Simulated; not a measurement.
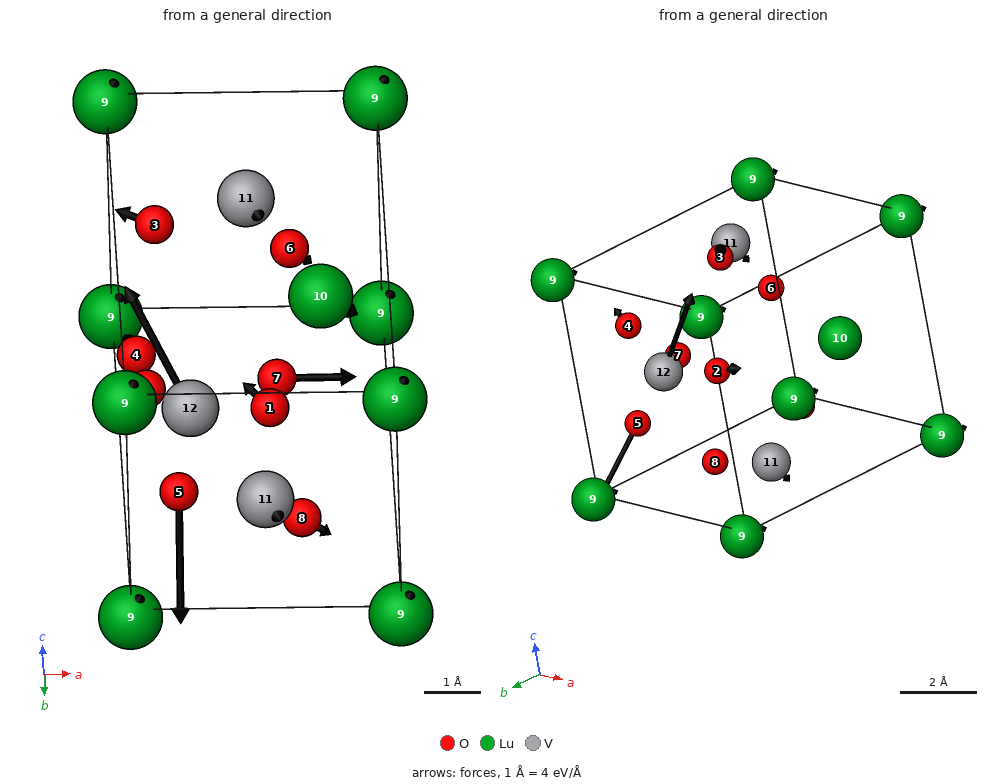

View from two general directions, drawn as a spheres-only model. One simulation cell is outlined, and atoms on its boundary appear in each equivalent place. The arrows are the computed forces on the atoms.

System: LuVO₄. Electronic-structure method: DFT, PAW plane waves, PBE. Parameters: wavefunction cutoff 420 eV, a 4×4×4 sampling of the Brillouin zone, Fermi-Dirac smearing of 0.1 eV, collinear spins.

**Is this an equilibrium geometry?**

No. The atoms still feel forces of up to about 8.5 eV/Å, far above a usual threshold of 0.01 to 0.03 eV/Å.

About the cell: it is a known structure type with the cell strained and the atoms shaken on purpose, and it is unrelaxed. It went into a calculation with the program.

Timing: the run behind this (12 atoms in its input) took 3 min of wall time on 2 threads (processor not recorded). The program was a development build.
